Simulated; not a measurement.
## Run report: ZnO, single-point calculation

ZnO (Fm-3m, 2 atoms in the cell), set up with DFT, r2SCAN, plane waves, PAW.

The structure was built on a prototype by a generator. The geometry comes from this level: r2SCAN.

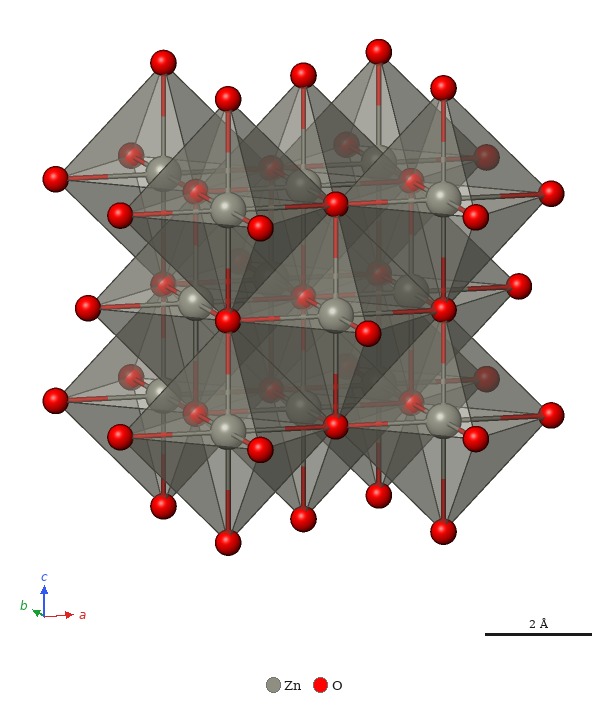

The structure as given in the input (polyhedral view of the cell 4 times as large as that of the calculation, set on its symmetry axes, seen slightly off an axis; polyhedra are completed across the faces of the cell).

### Outcome

```json
{"quantity": "outcome", "value": "refused by the program"}
{"quantity": "space group (tolerance 0.01 Å)", "value": "Fm-3m (225)"}
{"quantity": "hardware", "value": "4 threads of Arm Neoverse V1, 24 GiB of memory available, shared host"}
```

### What went wrong

Some settings of this run were drawn to be unusual or wrong. The program refused the input: “YAML parse error: error: line 16 column 3: unknown field `n_bands`, expected one of max_iter, algorithm, n_extra_bands, self_checks, convergence, lower_state_search, omitted_lower_state_checks, lower_solution_reach, mixing, occupations, eigensolver, initial_density, exx --> <input>:16:3 | 14 | occupations: { method: …”

### The input
```yaml
crystal:
  lattice:
    - [0.0, 2.1337703963, 2.1337703963]
    - [2.1337703963, 0.0, 2.1337703963]
    - [2.1337703963, 2.1337703963, 0.0]
  atoms:
    - { symbol: Zn, position: [0.0, 0.0, 0.0] }
    - { symbol: O, position: [0.5, 0.5, 0.5] }
kpoints:
  mp_grid: { grid: [8, 8, 8] }
hamiltonian:
  xc: r2scan
scf:
  occupations: { method: fixed }
  n_extra_bands: 4
  n_bands: 12
output:
  forces: true
  stress: true
  eigenvalues: true
```

Launch command:
```bash
dft run input.yaml --threads 4 --pin off --max-ram 3686MiB --backend cpu --events-out ev --progress --plain --runs-dir out
```

### What the program printed
```
Error: YAML parse error: error: line 16 column 3: unknown field `n_bands`, expected one of max_iter, algorithm, n_extra_bands, self_checks, convergence, lower_state_search, omitted_lower_state_checks, lower_solution_reach, mixing, occupations, eigensolver, initial_density, exx
  --> <input>:16:3
   |
14 |   occupations: { method: fixed }
15 |   n_extra_bands: 4
16 |   n_bands: 12
   |   ^ unknown field `n_bands`, expected one of max_iter, algorithm, n_extra_bands, self_checks, convergence, lower_state_search, omitted_lower_state_checks, lower_solution_reach, mixing, occupations, eigensolver, initial_density, exx
17 | output:
18 |   forces: true
   |
```

The run behind this (2 atoms in its input) lasted 0.01 s of wall time on 4 threads of Arm Neoverse V1. The machine was shared with other jobs. The program was a development build.
